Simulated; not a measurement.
# Single-point calculation of Ga$_{3}$N

- system: Ga$_{3}$N (Pm-3m, 4 atoms in the cell)
- method: DFT PBE, scalar-relativistic, plane waves, PAW, spin-polarised

The structure was made by swapping elements on the sites of another compound; it need not be a known phase. It belongs to a series of runs on one base structure; here: anti-ReO3 type (Pm-3m, No. 221).

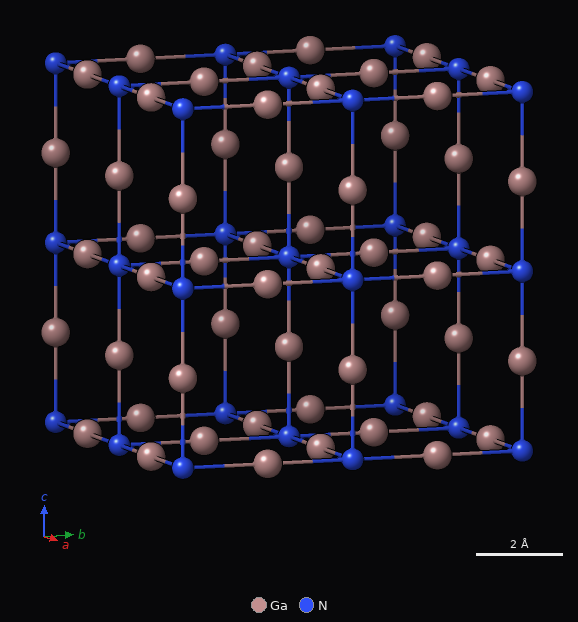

Fig. 1: The structure as given in the input (ball-and-stick view of the cell of the calculation, repeated 2 × 2 × 2, seen slightly off an axis). Near neighbours in the crystal (not all of them lie inside the picture): Ga has 2 N at 2.11 Å; N has 6 Ga at 2.11 Å.

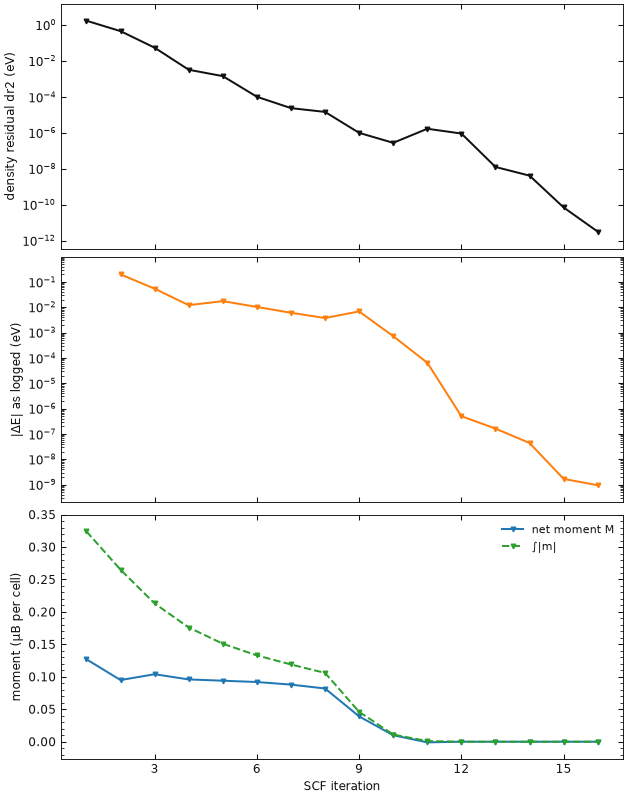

Fig. 2: Convergence of the self-consistent field: density residual dr2, size of the energy change and magnetic moment against the SCF iteration. The residual comes down, with one marked jump up, by a factor of about 6, at step 11. The net moment goes from 0.1 to 0.0 μB per cell, and ∫|m| falls to zero.

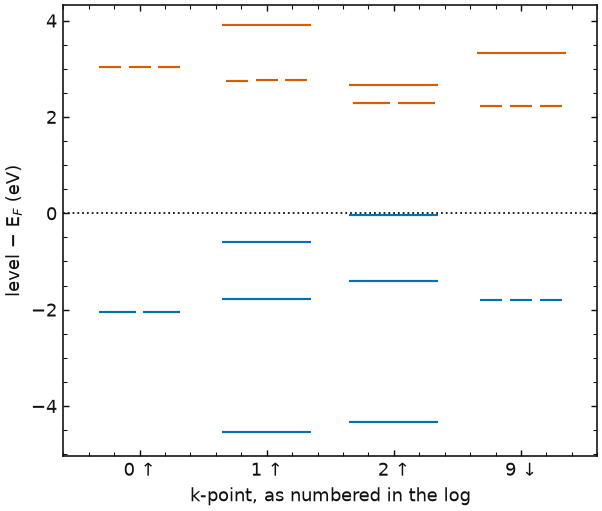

Fig. 3: Kohn–Sham levels near the Fermi level (dotted) at the few k-points that the log prints; levels within 0.02 eV of each other stand side by side. The system is metallic on the full mesh.

These pictures come from the run below.

## Input file
```yaml
crystal:
  lattice:
    - [4.2266666887, 0.0, 0.0]
    - [0.0, 4.2266666887, 0.0]
    - [0.0, 0.0, 4.2266666887]
  atoms:
    - { symbol: Ga, position: [0.5, 0.0, 0.0] }
    - { symbol: Ga, position: [0.0, 0.5, 0.0] }
    - { symbol: Ga, position: [0.0, 0.0, 0.5] }
    - { symbol: "N", position: [0.0, 0.0, 0.0], spin: 1.0 }
basis:
  ecutwfc: 420
kpoints:
  mp_grid: { grid: [4, 4, 4] }
hamiltonian:
  xc: pbe
scf:
  occupations: { method: gaussian, width: 0.1 }
  lower_state_search: "off"
output:
  forces: true
  stress: true
  eigenvalues: true
  populations: true
magnetization:
  spin_polarized: true
```

Run as:
```bash
dft run input.yaml --threads 1 --pin off --max-ram 2560MiB --backend cpu --events-out ev --progress --plain --runs-dir out
```

## The program's output
```
Engine: dft, x86_64-unknown-linux-gnu
Pseudopotentials: kind: paw
Pseudopotential: Ga, paw, valence charge 13, recommended cutoff 420 eV (normal), Ga.paw
Pseudopotential: N, paw, valence charge 5, recommended cutoff 420 eV (normal), N.paw
Functional definition: PBE
  parameter kappa = 0.804
  parameter beta = 0.06672455060314922
  exchange = pbe_x(kappa = kappa, mu = beta*pi^2/3)
  correlation = pbe_c(beta = beta)
Crystal: 4 atoms, lattice volume = 75.508 Å³
Basis set: ecut = 420 eV, 1419 PW (Γ), exchange–correlation on 60×60×60 points (8 copies of the dense FFT grid, shifted against one another)
Bands: 27, of which v1, the nominal top of the filled ones, is band 22 counted from 1 (21 counted from 0)
Symmetry: 48 space group operations
Space group: Pm-3m (ITA 221), of the structure as read, at distance tolerance 4.2e-5 Å
Magnetic group: BNS 221.92 (UNI 1594), of the structure as read, at distance tolerance 4.2e-5 Å
k-points: 10 of 64
Non-local potential: Ga, projectors of the file, l = 0: 2, l = 1: 2, l = 2: 3, l = 3: 1
Non-local potential: N, projectors of the file, l = 0: 2, l = 1: 2, l = 2: 1
PAW form: soft (Blöchl's): semilocal exchange-correlation on the pseudo side does not see the compensation charge
PAW one-centre angular grid: Ga, 590 points (default); XC on 64 Gauss nodes
PAW one-centre angular grid: N, 110 points (default); XC on 64 Gauss nodes
Initial density: superposition of atomic densities (chi_scale 0.1, normalization cell, long waves kept (reshape's long-wave potential 0.03 eV rms))
Starting moments: Σ|m| = 1 μB on 1 of 4 sites
Initial wavefunctions: pseudopotential atomic-orbital guess
Functional: x = pbe(κ = 0.804, μ = 0.2195149727645171), c = pbe(β = 0.06672455060314922)
SCF iter   1: F=—  HF=-11729.782562 eV  |F-HF|=—  |Δ(HF+E_count)|=         —  Δρ=4.17e-2 (↑2.19e-2 ↓4.17e-2)  dr2=1.71e0  dr2_m=2.82e-1  M=0.127 μB ∫|m|=0.324 μB  β_m=0.30  ethr=3.10e-3  ⟨swp⟩=5.8  Hψ=1974  notcnv=0
preconditioner: auto → Kerker (q_TF=auto, 2.493 Å⁻¹)  [metal: Δε(μ)=0.112 eV  Ē_g=15.340 eV  σ=0.100 eV  W_gap=0.47  n_scr=18 (ndim 8)  ℏωp=28.3 eV  f_vac=0.042  D(μ)=2.19/eV (n_scr^D=18)]
spin=Collinear: Kerker preconditioning applied to the charge; magnetization (m = ρ↑ − ρ↓) channel mixes plain (no charge-response kernel on spin).
SCF iter   2: F=—  HF=-11729.585982 eV  |F-HF|=—  |Δ(HF+E_count)|=   1.97e-1  Δρ=2.55e-2 (↑1.77e-2 ↓2.55e-2)  dr2=4.51e-1  dr2_m=1.70e-1  M=0.095 μB ∫|m|=0.265 μB  β_m=0.30  ethr=3.10e-3  ⟨swp⟩=2.0  Hψ=774  notcnv=0  defer=9
preconditioner: auto → Resta (q_TF=auto, 2.493 Å⁻¹)  ε∞=4.5  [insulator: Δε(μ)=0.197 eV  Ē_g=15.182 eV  σ=0.100 eV  W_gap=0.52  n_scr=18 (ndim 8)  ℏωp=28.3 eV  f_vac=0.041  D(μ)=1.62/eV (n_scr^D=6)  ε∞_Penn≈4.5]
spin=Collinear: Resta preconditioning applied to the charge; magnetization (m = ρ↑ − ρ↓) channel mixes plain (no charge-response kernel on spin).
SCF iter   3: F=—  HF=-11729.532554 eV  |F-HF|=—  |Δ(HF+E_count)|=   5.34e-2  Δρ=1.51e-2 (↑1.51e-2 ↓1.21e-2)  dr2=5.41e-2  dr2_m=9.89e-2  M=0.104 μB ∫|m|=0.213 μB  β_m=0.30  ethr=1.03e-3  ⟨swp⟩=2.0  Hψ=750  notcnv=0  defer=12
SCF iter   4: F=—  HF=-11729.544551 eV  |F-HF|=—  |Δ(HF+E_count)|=   1.20e-2  Δρ=9.33e-3 (↑9.17e-3 ↓9.33e-3)  dr2=3.21e-3  dr2_m=5.85e-2  M=0.096 μB ∫|m|=0.176 μB  β_m=0.30  ethr=1.23e-4  ⟨swp⟩=2.4  Hψ=960  notcnv=0  defer=16
SCF iter   5: F=—  HF=-11729.561873 eV  |F-HF|=—  |Δ(HF+E_count)|=   1.73e-2  Δρ=7.24e-3 (↑7.24e-3 ↓7.22e-3)  dr2=1.42e-3  dr2_m=3.55e-2  M=0.094 μB ∫|m|=0.151 μB  β_m=0.30  ethr=7.30e-6  ⟨swp⟩=2.0  Hψ=858  notcnv=0  defer=16
SCF iter   6: F=—  HF=-11729.572057 eV  |F-HF|=—  |Δ(HF+E_count)|=   1.02e-2  Δρ=5.73e-3 (↑5.73e-3 ↓5.51e-3)  dr2=1.01e-4  dr2_m=2.18e-2  M=0.092 μB ∫|m|=0.133 μB  β_m=0.30  ethr=3.23e-6  ⟨swp⟩=2.0  Hψ=957  notcnv=0  defer=16
SCF iter   7: F=—  HF=-11729.578071 eV  |F-HF|=—  |Δ(HF+E_count)|=   6.01e-3  Δρ=4.50e-3 (↑4.41e-3 ↓4.50e-3)  dr2=2.36e-5  dr2_m=1.37e-2  M=0.088 μB ∫|m|=0.119 μB  β_m=0.30  ethr=2.30e-7  ⟨swp⟩=2.7  Hψ=995  notcnv=0  defer=16
Mixer restart at iter 7: flushing history
spin-set hold released at iteration 7 (site moments contracting): the magnetisation degrees of freedom join the quasi-Newton model from the next iteration; the mixer history was flushed
SCF iter   8: F=—  HF=-11729.581804 eV  |F-HF|=—  |Δ(HF+E_count)|=   3.73e-3  Δρ=3.60e-3 (↑3.55e-3 ↓3.60e-3)  dr2=1.45e-5  dr2_m=8.85e-3  M=0.082 μB ∫|m|=0.106 μB  β_m=0.53  ethr=5.37e-8  ⟨swp⟩=3.0  Hψ=1044  notcnv=0  defer=16
SCF iter   9: F=—  HF=-11729.588607 eV  |F-HF|=—  |Δ(HF+E_count)|=   6.80e-3  Δρ=1.04e-3 (↑1.04e-3 ↓1.03e-3)  dr2=9.93e-7  dr2_m=7.38e-4  M=0.039 μB ∫|m|=0.046 μB  β_m=0.82  ethr=3.29e-8  ⟨swp⟩=3.9  Hψ=1435  notcnv=0  defer=16
SCF iter  10: F=—  HF=-11729.589323 eV  |F-HF|=—  |Δ(HF+E_count)|=   7.16e-4  Δρ=1.88e-4 (↑1.72e-4 ↓1.88e-4)  dr2=2.77e-7  dr2_m=2.24e-5  M=0.010 μB ∫|m|=0.011 μB  β_m=0.91  ethr=2.26e-9  ⟨swp⟩=3.9  Hψ=1488  notcnv=0  defer=16
SCF iter  11: F=—  HF=-11729.589387 eV  |F-HF|=—  |Δ(HF+E_count)|=   6.42e-5  Δρ=5.57e-5 (↑1.45e-5 ↓5.57e-5)  dr2=1.68e-6  dr2_m=7.53e-7  M=-0.001 μB ∫|m|=0.001 μB  β_m=0.87  ethr=6.30e-10  ⟨swp⟩=3.5  Hψ=1454  notcnv=0  defer=16
SCF iter  12: F=—  HF=-11729.589388 eV  |F-HF|=—  |Δ(HF+E_count)|=   5.00e-7  Δρ=2.35e-5 (↑2.35e-5 ↓1.01e-5)  dr2=9.11e-7  dr2_m=4.26e-8  M=-0.000 μB ∫|m|=0.000 μB  β_m=0.73  ethr=6.30e-10  ⟨swp⟩=2.5  Hψ=1001  notcnv=0  defer=16
iter 13 did not close the SCF: its close was put off for a magnetic moment that had not settled (scf_convergence_deferred on its scf_iter line)
SCF iter  13: F=-11729.589388 eV  HF=-11729.589388 eV  |F-HF|=1.26e-8  |Δ(HF+E_count)|=   1.63e-7  Δρ=4.81e-6 (↑3.41e-6 ↓4.81e-6)  dr2=1.26e-8  dr2_m=9.25e-9  M=0.000 μB ∫|m|=0.000 μB  β_m=0.83  ethr=2.27e-10  ⟨swp⟩=6.0  Hψ=2224  notcnv=0
iter 14 did not close the SCF: its close was put off for a magnetic moment that had not settled (scf_convergence_deferred on its scf_iter line)
SCF iter  14: F=-11729.589388 eV  HF=-11729.589388 eV  |F-HF|=5.80e-9  |Δ(HF+E_count)|=   4.39e-8  Δρ=2.31e-6 (↑1.17e-6 ↓2.31e-6)  dr2=4.14e-9  dr2_m=1.31e-9  M=0.000 μB ∫|m|=0.000 μB  β_m=0.66  ethr=2.85e-11  ⟨swp⟩=1.9  Hψ=1763  notcnv=0
iter 15 did not close the SCF: its close was put off for a magnetic moment that had not settled (scf_convergence_deferred on its scf_iter line)
SCF iter  15: F=-11729.589388 eV  HF=-11729.589388 eV  |F-HF|=6.15e-10  |Δ(HF+E_count)|=   1.69e-9  Δρ=4.19e-7 (↑4.18e-7 ↓4.19e-7)  dr2=7.03e-11  dr2_m=1.06e-10  M=0.000 μB ∫|m|=0.000 μB  β_m=0.83  ethr=9.40e-12  ⟨swp⟩=1.2  Hψ=1603  notcnv=0
SCF iter  16: F=-11729.589388 eV  HF=-11729.589388 eV  |F-HF|=1.09e-11  |Δ(HF+E_count)|=  9.50e-10  Δρ=7.36e-8 (↑7.36e-8 ↓5.43e-8)  dr2=3.18e-12  dr2_m=2.27e-12  M=-0.000 μB ∫|m|=0.000 μB  ethr=1.00e-12  ⟨swp⟩=1.0  Hψ=1583  notcnv=0
WARN: the starting moments were not kept: the SCF closed with an absolute magnetisation of 2.4e-6 μB, where they sum to 1 μB in size (1 site). That is at most 0.1 of that sum. Measured as dr2_m measures the in/out step, that magnetisation stands 5.3e-13 eV from none, at or under the dr2_threshold of 1.0e-7 eV: it is no larger than a step whose dr2_m would equal this threshold. The system may hold no moment; this SCF shows only that its start led to no more than that. To try another start: raise the starting moments (crystal.atoms[].spin, magnetization.per_species, magnetization.initial_magnetization, or on a non-collinear deck that types none of these the spinor_matrix: blocks that start its atoms; where the total moment is fixed, keep their sum and leave initial_magnetization as it is; typed ones take the place of any that the run laid by itself, positive ones on a crystal's lanthanoids without a Hubbard term where scf.initial_density.shell_occupations: [] is typed) or, if the notice of its spin-set hold's release reads "site moments contracting" or "site moments show no strong build", lengthen the hold (scf.mixing.spin_hold: { on: { confirm: 4 } }). Each may lead to a state that holds a moment. A second SCF, from the converged charge density, with the starting moments and any scf.initial_density.shell_occupations laid on it anew, would have followed, and was not run: the deck does not ask for one (magnetization.retry_lost_moments is false, the default). To let it run, set magnetization.retry_lost_moments: true and run the deck again, where that key's refused combinations let it; where memory then withholds it, that run's warning says so.
SCF 1 converged in 16 iterations: F = -11729.589388 eV  dr2 = 3.18e-12
  greatest PAW one-centre occupation: 0.995 electrons in one spin orbital (limit 2), on the Ga atom at site 2 (counted from 0), in its partial waves of l = 2
SCF converged after 16 iterations
Magnetization: -0.0000 μB (22.0000 up, 22.0000 down)
Absolute magnetization: 0.0000 μB (∫|ρ↑−ρ↓|, with the PAW one-centre terms)
Spin contamination: 0.0000 ħ² per cell (⟨S²⟩ above its minimum at these occupations)
Per-site moments (μB) at R_I (Å): [(-1.5644642285272392e-7, 0.8717500045443749), (-1.5644642293744817e-7, 0.8717500045443749), (-1.564464228075218e-7, 0.8717500045443749), (-3.749130403065507e-7, 0.8717500045443749)]
Free energy (F): -11729.589388 eV
Harris-Foulkes:  -11729.589388 eV  (|F-HF|=1.09e-11)
Internal energy: -11729.579538 eV  (E = F + TS)
E sigma→0 (E₀):  -11729.584463 eV
Entropy (-TS):   -0.009850 eV (-2.462 meV/atom)
Fermi energy:    7.280846 eV
--- Per-component energies (eV) ---
  E_band       = -201.044582
  E_kinetic    = 473.019502
  E_local      = -6551.194834  (includes V_loc(G=0)·N_el)
  E_nonlocal   = 1319.088686
  E_hartree    = 3025.587964
  E_xc         = -265.946182
  E_vxc        = -247.917670  (∫ρ·V_xc dr)
  E_paw        = -6089.001133  (= ΣΔE_a)
  E_vpaw       = -1245.215896  (= ΣTr[D̂ρ^β])
  E_aug_tail   = -0.000325  (compensation charges beyond the density's cutoff)
  E_ewald      = -3641.133216
  E_smearing   = -0.009850  (= −TS)
  E_closure    = 0.000000  (closes the sum)
  Σ components = -11729.589388   (vs F -11729.589388, Δ=0.00e0)
--- Forces (eV/Å), atoms counted from 1 ---
  atom   1  Ga     0.00000000    -0.00000000     0.00000000
  atom   2  Ga     0.00000000     0.00000000     0.00000000
  atom   3  Ga     0.00000000    -0.00000000    -0.00000000
  atom   4  N     -0.00000000     0.00000000    -0.00000000
  max |Σ_I F_I| component: 3.30e-29 eV/Å
--- Stress (GPa, compression-positive) ---
        5.464486      -0.000000       0.000000
        0.000000       5.464486       0.000000
        0.000000       0.000000       5.464486
  P = ⅓ Tr σ = 5.4645 GPa (54.645 kbar)
--- Band table (eV; the first three rows and the last of 20) ---
  k-point 0 ↑: bands = ["-9.8976", "-7.6114", "-7.6114", "-7.6114", "-7.5247", "-7.5247", "-7.4125", "-7.4125", "-7.4125", "-7.3537", "-7.3537", "-7.3132", "-7.2494", "-7.2494", "-7.2494", "-6.3155", "1.6744", "1.6744", "1.6744", "1.7274", "5.2375", "5.2375", "10.3113", "10.3113", "10.3113", "12.9606", "12.9606"]
  k-point 1 ↑: bands = ["-9.7198", "-7.6030", "-7.5700", "-7.5700", "-7.5187", "-7.4956", "-7.4328", "-7.4207", "-7.4156", "-7.4156", "-7.3528", "-7.3364", "-7.3091", "-7.3091", "-7.2494", "-6.3627", "-0.1481", "1.8630", "1.8630", "2.7329", "5.5110", "6.6932", "10.0230", "10.0426", "10.0426", "11.1857", "11.9789"]
  k-point 2 ↑: bands = ["-9.5090", "-7.5937", "-7.5501", "-7.5121", "-7.4754", "-7.4754", "-7.4517", "-7.4508", "-7.4508", "-7.4296", "-7.3897", "-7.3897", "-7.3746", "-7.3516", "-7.2493", "-6.4100", "-0.9466", "2.0682", "2.0682", "2.9514", "5.8707", "7.2502", "9.5657", "9.5657", "9.9465", "11.6493", "11.6493"]
  k-point 9 ↓: bands = ["-8.2030", "-7.7038", "-7.7038", "-7.7038", "-7.5358", "-7.5110", "-7.5110", "-7.5110", "-7.3927", "-7.3927", "-7.3927", "-7.3869", "-7.3869", "-7.2886", "-7.2886", "-7.2886", "0.3428", "0.3428", "0.3428", "5.4864", "5.4864", "5.4864", "9.5152", "9.5152", "9.5152", "10.6018", "12.0541"]
--- Löwdin populations: 4 sites ---
  site symbol       q [e]    m [muB]
     0     Ga     12.7341    -0.0000
     1     Ga     12.7341    -0.0000
     2     Ga     12.7341    -0.0000
     3      N      5.6885    -0.0000
  spilling = 0.002484 (of n_electrons = 44.000000)
```

## File populations.tsv
```
# site	symbol	l	j	q_up	q_dn
# orbitals = lowdin
# n_electrons = 44.000000
# spilling = 0.002484
0	Ga	0_4S	-	0.629101	0.629101
0	Ga	1_4P	-	0.744087	0.744087
0	Ga	2_3D	-	4.993841	4.993841
1	Ga	0_4S	-	0.629101	0.629101
1	Ga	1_4P	-	0.744087	0.744087
1	Ga	2_3D	-	4.993841	4.993841
2	Ga	0_4S	-	0.629101	0.629101
2	Ga	1_4P	-	0.744087	0.744087
2	Ga	2_3D	-	4.993841	4.993841
3	N	0_2S	-	0.835608	0.835608
3	N	1_2P	-	2.008648	2.008649
```

## Summary

- outcome: converged
- space group (tolerance 0.01 Å): Pm-3m (221)
- electrons treated: 44
- free energy: −11729.5894 eV
- Fermi energy: 7.281 eV
- gap on the k-point mesh: none (metallic)
- net moment of the cell: 0.00 μB
- integrated absolute moment: 0.00 μB
- pressure: 5.46 GPa
- largest force (length of the vector): under 0.001 eV/Å
- hardware: 1 thread of Intel Xeon (Granite Rapids), 192 GiB of memory available, shared host
- wall time: 2.5 s
- peak memory: 0.35 GiB

## Notes

The program warns: starting moments were lost or changed. The cell is under a pressure of 5.5 GPa at this level, so it is not at its volume of zero pressure.
